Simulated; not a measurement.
**What a change does: single-point calculation on WSe**

System: WSe (Fm-3m, 2 atoms in the cell).
Method of the first run: DFT PBE, scalar-relativistic, plane waves, PAW, spin-polarised.

The structure was made by swapping elements on the sites of another compound; it need not be a known phase. Text and figures count atoms from 1; the logs count them from 0 in places.

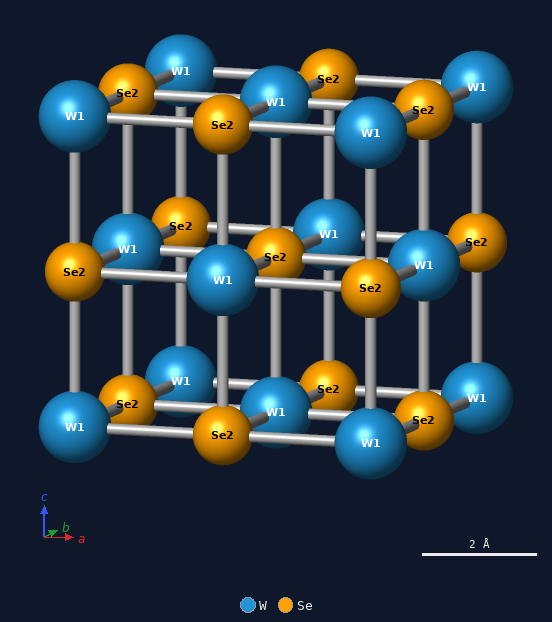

Fig. 1: The input geometry (ball-and-stick view of the cell 4 times as large as that of the calculation, set on its symmetry axes, seen slightly off an axis; atoms are numbered from 1 in the order of the input).

Input file, the first run:
```yaml
crystal:
  lattice:
    - [0.0, 2.7761939885, 2.7761939885]
    - [2.7761939885, 0.0, 2.7761939885]
    - [2.7761939885, 2.7761939885, 0.0]
  atoms:
    - { symbol: W, position: [0.0, 0.0, 0.0] }
    - { symbol: Se, position: [0.5, 0.5, 0.5] }
basis:
  ecutwfc: 420
kpoints:
  mp_grid: { grid: [6, 6, 6] }
hamiltonian:
  xc: pbe
scf:
  occupations: { method: gaussian, width: 0.1 }
  lower_state_search: "off"
output:
  forces: true
  stress: true
  eigenvalues: true
  populations: true
magnetization:
  spin_polarized: true
```

Launched with:
```bash
dft run input.yaml --threads 1 --pin off --max-ram 2560MiB --backend cpu --events-out ev --progress --plain --runs-dir out
```

Hardware: 1 thread of Intel Xeon @ 2.50GHz (Skylake/Cascade Lake), 192 GiB of memory available, shared host.

Output, shortened to warnings, some set-up lines, iterations and results (the first run):
```
Basis set: ecut = 420 eV, 869 PW (Γ), exchange–correlation on 54×54×54 points (8 copies of the dense FFT grid, shifted against one another)
Symmetry: 48 space group operations
k-points: 16 of 216
Initial density: superposition of atomic densities (chi_scale 0.1, normalization cell, long waves kept (reshape's long-wave potential 0.00 eV rms))
[...]
SCF iter   1: F=—  HF=-15849.235114 eV  |F-HF|=—  |Δ(HF+E_count)|=         —  Δρ=7.97e-2 (↑7.97e-2 ↓6.85e-2)  dr2=2.71e-1  dr2_m=2.10e0  M=3.652 μB ∫|m|=3.658 μB  …
SCF iter   2: F=—  HF=-15851.218912 eV  |F-HF|=—  |Δ(HF+E_count)|=         —  Δρ=1.85e-2 (↑1.85e-2 ↓1.77e-2)  dr2=2.86e-1  dr2_m=4.81e-2  M=2.958 μB ∫|m|=2.987 μB  β_m=0.30  …
SCF iter   3: F=—  HF=-15851.215034 eV  |F-HF|=—  |Δ(HF+E_count)|=   3.88e-3  Δρ=1.35e-2 (↑1.34e-2 ↓1.35e-2)  dr2=1.26e-1  dr2_m=2.96e-2  M=2.904 μB ∫|m|=2.945 μB  β_m=0.64  …
SCF iter   4: F=—  HF=-15851.229324 eV  |F-HF|=—  |Δ(HF+E_count)|=   1.43e-2  Δρ=2.84e-3 (↑2.76e-3 ↓2.84e-3)  dr2=2.62e-3  dr2_m=2.09e-3  M=2.763 μB ∫|m|=2.834 μB  β_m=0.71  …
SCF iter   5: F=—  HF=-15851.230875 eV  |F-HF|=—  |Δ(HF+E_count)|=   1.55e-3  Δρ=1.16e-3 (↑1.16e-3 ↓7.10e-4)  dr2=3.71e-4  dr2_m=2.81e-4  M=2.733 μB ∫|m|=2.806 μB  β_m=0.78  …
SCF iter   6: F=—  HF=-15851.231186 eV  |F-HF|=—  |Δ(HF+E_count)|=   3.11e-4  Δρ=3.39e-4 (↑3.39e-4 ↓2.90e-4)  dr2=2.28e-5  dr2_m=3.19e-5  M=2.715 μB ∫|m|=2.788 μB  β_m=0.89  …
SCF iter   7: F=—  HF=-15851.231273 eV  |F-HF|=—  |Δ(HF+E_count)|=   8.72e-5  Δρ=1.17e-4 (↑1.17e-4 ↓8.84e-5)  dr2=1.90e-6  dr2_m=3.11e-6  M=2.705 μB ∫|m|=2.777 μB  β_m=0.94  …
SCF iter   8: F=—  HF=-15851.231283 eV  |F-HF|=—  |Δ(HF+E_count)|=   9.29e-6  Δρ=2.14e-5 (↑2.14e-5 ↓1.84e-5)  dr2=3.00e-7  dr2_m=9.05e-8  M=2.701 μB ∫|m|=2.772 μB  β_m=0.97  …
SCF iter   9: F=-15851.231283 eV  HF=-15851.231283 eV  |F-HF|=2.67e-8  |Δ(HF+E_count)|=   2.97e-7  Δρ=5.27e-6 (↑5.27e-6 ↓5.08e-6)  dr2=5.45e-8  dr2_m=1.23e-9  M=2.700 μB …
SCF 1 converged in 9 iterations: F = -15851.231283 eV  dr2 = 5.45e-8
SCF converged after 9 iterations
Magnetization: 2.7004 μB (16.3502 up, 13.6498 down)
Absolute magnetization: 2.7665 μB (∫|ρ↑−ρ↓|, with the PAW one-centre terms)
Spin contamination: 0.0216 ħ² per cell (⟨S²⟩ above its minimum at these occupations)
Per-site moments (μB) at R_I (Å): [(1.991726366194282, 1.14518002025625), (-0.002698123672701884, 1.14518002025625)]
Free energy (F): -15851.231283 eV
Harris-Foulkes:  -15851.231283 eV  (|F-HF|=2.67e-8)
Internal energy: -15851.218238 eV  (E = F + TS)
E sigma→0 (E₀):  -15851.224760 eV
Entropy (-TS):   -0.013045 eV (-6.523 meV/atom)
Fermi energy:    13.979111 eV
--- Per-component energies (eV) ---
  E_band       = -515.093956
  E_kinetic    = 565.392688
  E_local      = -3076.914823  (includes V_loc(G=0)·N_el)
  E_nonlocal   = -589.571233
  E_hartree    = 1414.599187
  E_xc         = -367.877729
  E_vxc        = -332.886006  (∫ρ·V_xc dr)
  E_paw        = -10476.551104  (= ΣΔE_a)
  E_vpaw       = 89.680232  (= ΣTr[D̂ρ^β])
  E_aug_tail   = -0.000657  (compensation charges beyond the density's cutoff)
  E_ewald      = -3320.294568
  E_smearing   = -0.013045  (= −TS)
  E_closure    = 0.000000  (closes the sum)
  Σ components = -15851.231283   (vs F -15851.231283, Δ=0.00e0)
--- Forces (eV/Å), atoms counted from 1 ---
  atom   1  W     -0.00000000     0.00000000     0.00000000
  atom   2  Se    -0.00000000     0.00000000     0.00000000
  max |Σ_I F_I| component: 2.93e-30 eV/Å
--- Stress (GPa, compression-positive) ---
      -10.206097       0.000000      -0.000000
        0.000000     -10.206097       0.000000
       -0.000000       0.000000     -10.206097
  P = ⅓ Tr σ = -10.2061 GPa (-102.061 kbar)
--- Löwdin populations: 2 sites ---
  site symbol       q [e]    m [muB]
     0      W     13.6630     2.7396
     1     Se     16.2135    -0.0701
  spilling = 0.004116 (of n_electrons = 30.000000)
```

For the second run the input was changed thus:
```diff
-  populations: true
-magnetization:
-  spin_polarized: true
```

Predict how the results change.

With the same functional and potentials, the second run lies 66.0 meV per atom higher. The pressure goes from −10.21 to −17.36 GPa. The SCF takes 6 iterations against 9. The two runs start from different initial densities, which also moves the count.

Output, shortened to warnings, some set-up lines, iterations and results (the second run):
```
Basis set: ecut = 420 eV, 869 PW (Γ), exchange–correlation on 54×54×54 points (8 copies of the dense FFT grid, shifted against one another)
Symmetry: 48 space group operations
k-points: 16 of 216
Initial density: superposition of atomic densities (neutral atoms: chi_scale 0, normalization atom), corrected by the library's trained network
[...]
SCF iter   1: F=—  HF=-15851.098585 eV  |F-HF|=—  |Δ(HF+E_count)|=         —  Δρ=4.95e-3  dr2=4.23e-3  ethr=1.77e-3  ⟨swp⟩=5.4  Hψ=3142  notcnv=0  defer=3
SCF iter   2: F=—  HF=-15851.098960 eV  |F-HF|=—  |Δ(HF+E_count)|=   3.75e-4  Δρ=2.85e-3  dr2=1.36e-3  ethr=1.41e-5  ⟨swp⟩=1.1  Hψ=500  notcnv=0  defer=5
SCF iter   3: F=—  HF=-15851.099290 eV  |F-HF|=—  |Δ(HF+E_count)|=   3.30e-4  Δρ=2.81e-4  dr2=2.23e-5  ethr=4.54e-6  ⟨swp⟩=2.1  Hψ=433  notcnv=0  defer=5
SCF iter   4: F=—  HF=-15851.099303 eV  |F-HF|=—  |Δ(HF+E_count)|=   1.27e-5  Δρ=9.89e-5  dr2=5.54e-6  ethr=7.43e-8  ⟨swp⟩=2.0  Hψ=569  notcnv=0  defer=5
SCF iter   5: F=—  HF=-15851.099300 eV  |F-HF|=—  |Δ(HF+E_count)|=   3.07e-6  Δρ=5.13e-5  dr2=1.16e-6  ethr=1.85e-8  ⟨swp⟩=2.0  Hψ=556  notcnv=0  defer=5
SCF iter   6: F=-15851.099300 eV  HF=-15851.099300 eV  |F-HF|=6.51e-8  |Δ(HF+E_count)|=   8.21e-7  Δρ=1.61e-5  dr2=7.51e-8  ethr=3.33e-10  ⟨swp⟩=6.2  Hψ=1764  notcnv=0
SCF 1 converged in 6 iterations: F = -15851.099300 eV  dr2 = 7.51e-8
SCF converged after 6 iterations
Free energy (F): -15851.099300 eV
Harris-Foulkes:  -15851.099300 eV  (|F-HF|=6.51e-8)
Internal energy: -15851.086740 eV  (E = F + TS)
E sigma→0 (E₀):  -15851.093020 eV
Entropy (-TS):   -0.012561 eV (-6.280 meV/atom)
Fermi energy:    13.870242 eV
--- Per-component energies (eV) ---
  E_band       = -518.675421
  E_kinetic    = 561.583754
  E_local      = -3070.482575  (includes V_loc(G=0)·N_el)
  E_nonlocal   = -589.857520
  E_hartree    = 1410.537671
  E_xc         = -366.242523
  E_vxc        = -330.722683  (∫ρ·V_xc dr)
  E_paw        = -10476.330322  (= ΣΔE_a)
  E_vpaw       = 89.737427  (= ΣTr[D̂ρ^β])
  E_aug_tail   = -0.000657  (compensation charges beyond the density's cutoff)
  E_ewald      = -3320.294568
  E_smearing   = -0.012561  (= −TS)
  E_closure    = 0.000000  (closes the sum)
  Σ components = -15851.099300   (vs F -15851.099300, Δ=0.00e0)
--- Forces (eV/Å), atoms counted from 1 ---
  atom   1  W     -0.00000000     0.00000000    -0.00000000
  atom   2  Se     0.00000000    -0.00000000    -0.00000000
  max |Σ_I F_I| component: 2.07e-29 eV/Å
--- Stress (GPa, compression-positive) ---
      -17.363508      -0.000000      -0.000000
       -0.000000     -17.363508      -0.000000
        0.000000       0.000000     -17.363508
  P = ⅓ Tr σ = -17.3635 GPa (-173.635 kbar)
```

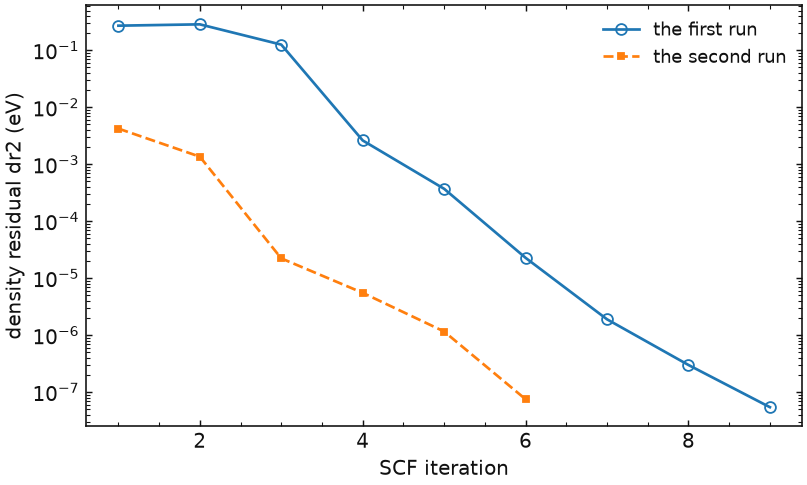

Fig. 2: Convergence of the two runs: density residual dr2 against the SCF iteration. The first run takes 9 iterations in all, and the second run takes 6.

The two runs side by side:

```csv
quantity,the first run,the second run
outcome,converged,converged
free energy per atom (eV),−7925.6156,−7925.5497
"energy per atom, smearing taken to zero (eV)",−7925.6124,−7925.5465
gap on the mesh (eV),0.00,0.00
net moment of the cell (μB),2.70,–
absolute moment of the cell (μB),2.77,–
pressure (GPa),−10.21,−17.36
largest force (eV/Å),0.000,0.000
SCF iterations,9,6
irreducible k-points,16,16
plane waves at Γ,869,869
wall time (shared host),3.5 s,2.5 s
```

For both runs: Spin–orbit coupling is left out, which matters for W. For the first run: Warnings: spin is on but no starting moments are given. The cell is under a tension of 10.2 GPa at this level, so it is not at its volume of zero pressure. For the second run: The cell is under a tension of 17.4 GPa at this level, so it is not at its volume of zero pressure.
